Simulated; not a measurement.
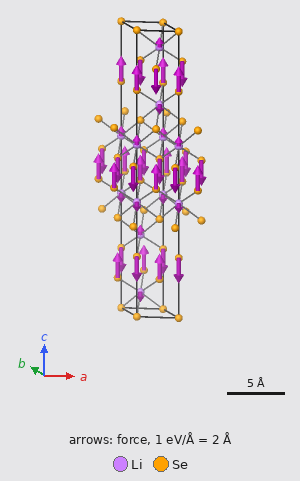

Starting geometry of crystalline Li$_{2}$Se$_{3}$ (built on the tetradymite_166 type) (coarse preliminary run) with the computed forces as purple arrows. The picture is a ball-and-stick view of the conventional cell (3 times the calculation's cell), seen slightly off an axis. Lengths and directions refer to the drawn axes.

Case: tetradymite type (R-3m, No. 166).

The calculation used an electronic-structure code, DFT PBE, scalar-relativistic, plane waves, PAW. Set-up: plane-wave cutoff 420 eV; k-point mesh 6 × 6 × 6; occupations gaussian; smearing width 0.1 eV; no spin polarisation; cell and atoms relaxed; force threshold 0.04 eV/Å; at most 70 steps.

Q: What follows when this structure is relaxed?

A: It isn't relaxed: the largest force vector, on Se atoms, is 1.16 eV/Å. The final displacements follow the starting forces only in part (cosine between the two patterns 0.65). Over 9 accepted moves (11 points after the start) the energy falls by 142 meV per atom. Largest force component: 1.2 eV/Å at the start, 0.015 eV/Å at the end. The pressure goes from −3.09 to 0.02 GPa. The line search rejected the trial step at point 8 of the run, counted from 0. The SCF was repeated once at an unchanged geometry on a basis and grid sized afresh for the cell, which shifted the energy by less than 0.05 meV per atom at most. The largest moves relative to the cell, 0.40 Å, are those of Li atoms. Largest moves by element: Li 0.40 Å, Se 0.14 Å. The volume changes by −5.9 %, with a = b 3.729 → 3.969 Å (+6.4 %), c 25.928 → 21.543 Å (−16.9 %). Some distances before and after: Se–Se 3.093 → 2.777 Å, Li–Se 2.614 → 2.895 Å, Li–Se 2.761 → 2.515 Å. Among the angles between lasting bonds that change: Li–Se–Li 95.0° → 75.8°, Li–Se–Li 85.0° → 104.2°, Se–Li–Se 85.0° → 104.2°. The space group stays R-3m (No. 166). Cost: 74 s on 1 thread of Arm Neoverse V2, with other jobs on the host, peak memory 0.4 GiB.
